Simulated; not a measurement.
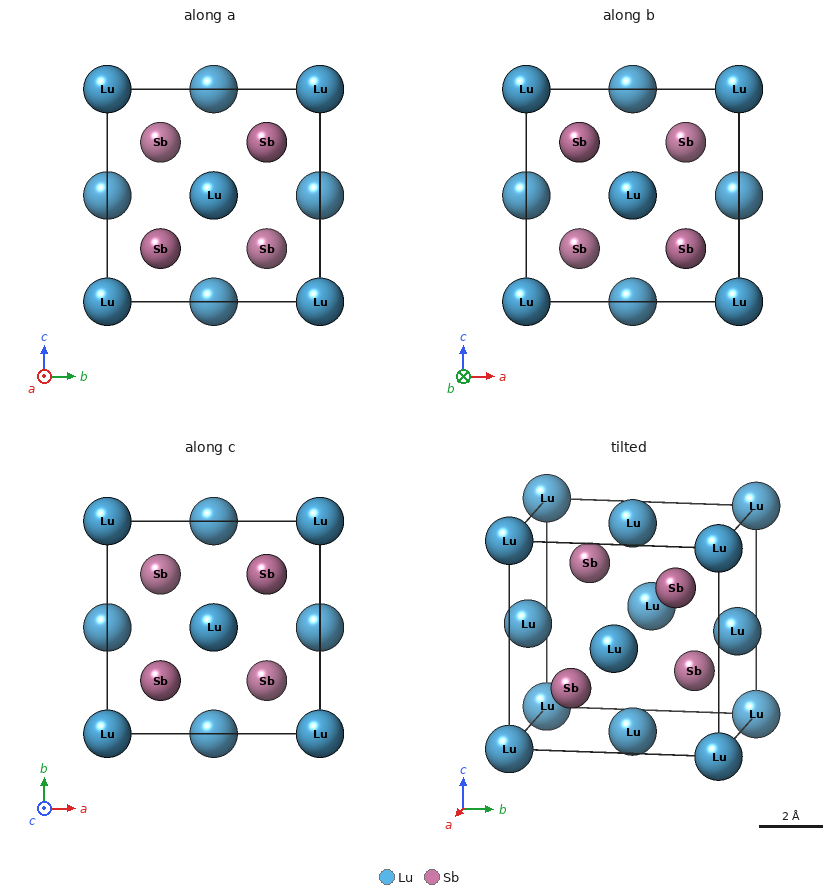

Drawn in the spheres-only manner and seen along the a axis, along the b axis, along the c axis and slightly off an axis. The outline marks the conventional unit cell.

Lattice parameters: a = 6.8041 Å, b = 6.8041 Å, c = 6.8041 Å, α = 90.000°, β = 90.000°, γ = 90.000°.

Q: Convert the drawing into a CIF in P1 with every atom of the cell.

A:
```cif
data_structure
_symmetry_space_group_name_H-M 'P 1'
_symmetry_Int_Tables_number 1
_cell_length_a 6.8041
_cell_length_b 6.8041
_cell_length_c 6.8041
_cell_angle_alpha 90.000
_cell_angle_beta 90.000
_cell_angle_gamma 90.000
_cell_volume 315.00
loop_
_atom_site_label
_atom_site_type_symbol
_atom_site_fract_x
_atom_site_fract_y
_atom_site_fract_z
_atom_site_occupancy
Lu1 Lu 0.0000 0.0000 0.0000 1
Sb1 Sb 0.2500 0.2500 0.7500 1
Lu2 Lu 0.0000 0.5000 0.5000 1
Sb2 Sb 0.2500 0.7500 0.2500 1
Lu3 Lu 0.5000 0.0000 0.5000 1
Sb3 Sb 0.7500 0.2500 0.2500 1
Lu4 Lu 0.5000 0.5000 0.0000 1
Sb4 Sb 0.7500 0.7500 0.7500 1
```

Provenance: a structure type filled with these elements by a generator (whether the compound takes this form wasn't checked). Earlier steps of the study may have refined or changed the cell and positions. It was run through an electronic-structure code as a DFT input.

Cost: the HSE06 single point behind this (2 atoms in its input) took 23 s on 4 threads of Arm Neoverse N1, with a peak memory of 0.97 GiB. Launch command: `dft run input.yaml --threads 4 --pin off --max-ram 3686MiB --backend cpu --events-out ev --progress --plain --runs-dir out`. The host was shared with other jobs. The program was a development build.
